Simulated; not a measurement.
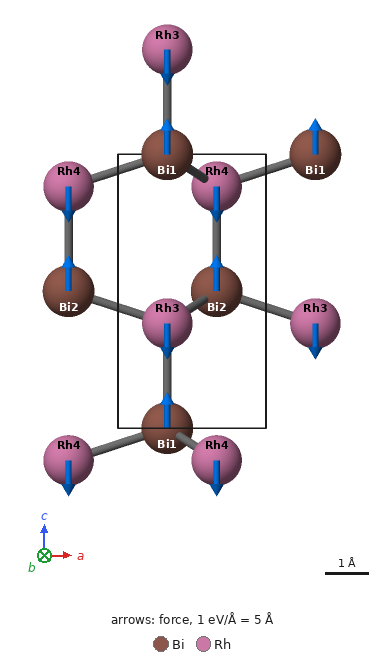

Starting geometry of a crystal of BiRh (built on the wurtzite_186 type) (coarse preliminary run) with the computed forces as blue arrows. The picture is a ball-and-stick view of the cell of the calculation, seen along the b axis.

Case: wurtzite type (P6_3mc, No. 186).

Computed with an electronic-structure code, DFT PBE, scalar-relativistic, plane waves, PAW.

Input
```yaml
crystal:
  lattice:
    - [3.9940849104, 0.0, 0.0]
    - [-1.9970424551, 3.4589789972, 0.0]
    - [0.0, 0.0, 6.3963892469]
  atoms:
    - { symbol: Bi, position: [0.3333333333, 0.6666666667, 0.0] }
    - { symbol: Bi, position: [0.6666666667, 0.3333333333, 0.5] }
    - { symbol: Rh, position: [0.3333333333, 0.6666666667, 0.3821] }
    - { symbol: Rh, position: [0.6666666667, 0.3333333333, 0.8821] }
basis:
  ecutwfc: 420
kpoints:
  mp_grid: { grid: [6, 6, 4] }
hamiltonian:
  xc: pbe
scf:
  occupations: { method: gaussian, width: 0.1 }
  lower_state_search: "off"
output:
  forces: true
  stress: true
  eigenvalues: true
relax:
  adjacent_minimum: "off"
  f_tol: 0.04
  max_steps: 70
  cell: { stress_tol: 0.4 }
```

Command:
```bash
dft run input.yaml --threads 1 --pin off --max-ram 2560MiB --backend cpu --events-out ev --progress --plain --runs-dir out
```

Is this structure relaxed? If not, where do the atoms go?

It isn't relaxed: the largest force vector, on Rh atoms, is 0.17 eV/Å. The atoms end up moving mostly along the starting forces (cosine between the two patterns 1.00). The energy falls by 614 meV per atom in 18 accepted moves (23 points after the start). Largest force component: 0.17 eV/Å at the start, 0.0022 eV/Å at the end. Pressure: 34.82 GPa at the start and 0.01 GPa at the end. The line search rejected the trial steps at points 13, 19 of the run, counted from 0. The SCF was repeated 3 times at an unchanged geometry on a basis and grid sized afresh for the cell, which shifted the energy by 7.5 meV per atom at most. The largest moves relative to the cell, 0.37 Å, are those of Bi1, Bi2, Rh3 and Rh4. Bi1 goes along +c. Largest moves by element: Bi 0.37 Å, Rh 0.37 Å. The volume changes by +5.5 %, with a = b 3.994 → 3.434 Å (−14.0 %), c 6.396 → 9.130 Å (+42.7 %). Among the contacts that change: Bi1–Bi1 3.994 → 3.434 Å, Bi1–Rh3 2.444 → 2.741 Å, Bi1–Rh4 2.426 → 2.694 Å. Bond angles that change, for instance: Rh4–Bi1–Rh4 110.8° → 79.2°, Bi2–Rh3–Bi2 110.8° → 79.2°, Rh3–Bi1–Rh4 108.1° → 132.6°. The space group stays P6_3mc (No. 186). The run took 3.6 min on 1 thread of Arm Neoverse V1 (shared host), peak memory 0.38 GiB.
